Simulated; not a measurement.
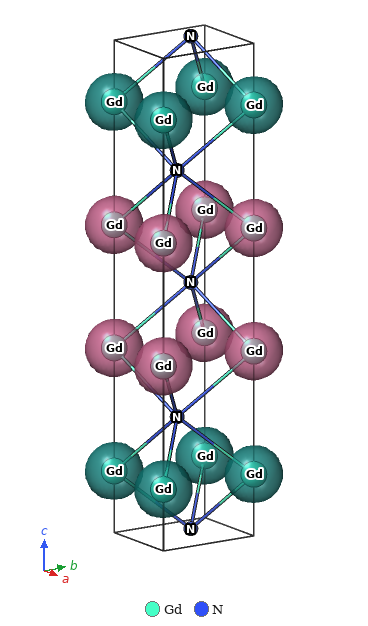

Figure 1: GdN. Isosurfaces of the magnetisation density (up minus down) at +1 (teal) and −1 e/Å³ (pink), seen slightly off an axis. Sticks mark near contacts.

Space group P6₃/mmc (the run itself found P-6m2); started from the NiAs prototype, which need not be the ambient phase; the SCF solution may not be the lowest one; the program warned that another magnetic order may lie lower; spin-polarised.

Method: DFT PBE, scalar-relativistic, plane waves, PAW.

Core electrons are frozen (PAW), and the valence fields are smoothed inside the atomic spheres.

Describe the spin distribution.

Answer. The largest spin moments sit on Gd: +6.8 μB (×2) and −6.8 μB (×2) in one cell of 8 atoms: antiferromagnetic in this solution, which needn't be the ground state, with some nearest magnetic neighbours parallel and some opposed. The cell of the calculation (8 atoms) carries 0.0 μB of net spin moment.

Timing: the PBE single point behind this (8 atoms in its input) took 50 s of wall time on 2 threads of Arm Neoverse V2, with a peak memory of 0.76 GiB. The host was shared, and the program was a development build.
